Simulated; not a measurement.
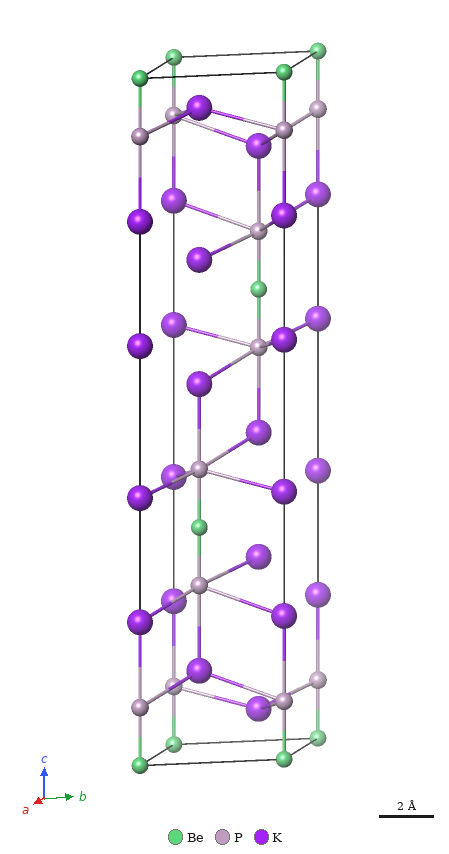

This ball-and-stick model is shown slightly off an axis. The lines enclose the conventional unit cell; boundary atoms appear with their images. Cell: a = 5.65 Å, b = 5.65 Å, c = 26.04 Å, α = 90.00°, β = 90.00°, γ = 120.00°.

About the cell: it is a generated cell, made by putting these elements into a known structure type (the compound may or may not exist in this form), and it is unrelaxed. It was run through an electronic-structure code as a DFT input.

Summary of the structure:

Answer. The stoichiometry is K$_{4}$BeP$_{2}$. Space group: R-3m (No. 166). Lattice: rhombohedral (trigonal R). Atoms per cell: 21 (12 K, 3 Be, 6 P). Each Be atom has two P in a linear arrangement at about 2.2 Å around it. P is surrounded by seven K and one Be in a distorted cubic arrangement (about 3.2 to 3.4 Å to K, 2.2 Å to Be). K takes two kinds of site: 6c with three P at about 3.3 Å; 6c with four P in a distorted tetrahedral arrangement at about 3.2 to 3.4 Å. With all bonds counted the structure is a three-dimensional framework. Leaving out the bonds to K, what remains is separate BeP2 groups.

The numbers come from an electronic-structure code, DFT, PAW plane waves, PBE, using 420 eV cutoff, k-points about 0.26 Å⁻¹ apart, Fermi-Dirac smearing of 0.014 eV, no spin polarisation.

Metal, semiconductor or insulator?

Answer. A semiconductor at this level, with a gap of 0.96 eV on the k-mesh.

How charged are the atoms, by the Bader scheme?

Answer. K +0.73 e; Be +1.30 e; P -2.11 e.

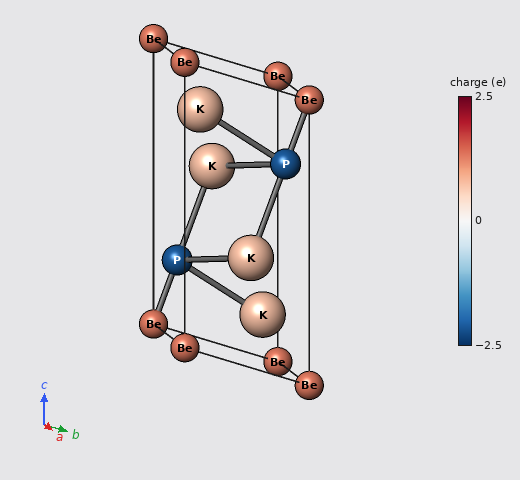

The atoms coloured by those charges. The run's cell of 7 atoms is drawn, so axes and origin can differ from the first picture.

Has the structure come to rest?

Answer. No. The largest force is 1.66 eV/Å, on P. The pressure is -1.6 GPa. The stress isn't hydrostatic: its largest component is 5.0 GPa in size.

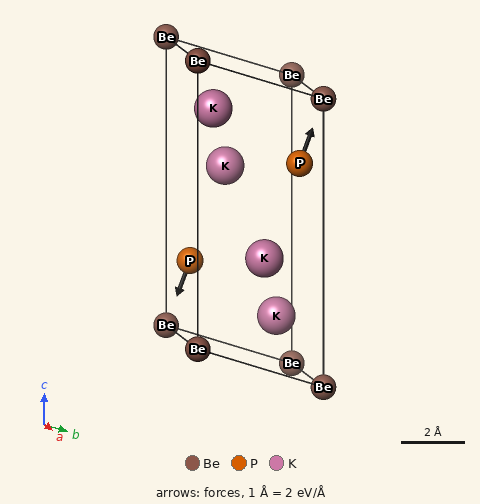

The forces as arrows. The run's cell of 7 atoms is drawn, so axes and origin can differ from the first picture.

The run behind this (7 atoms in its input) took 42 s of wall time on one thread (processor not recorded). The program was a development build.
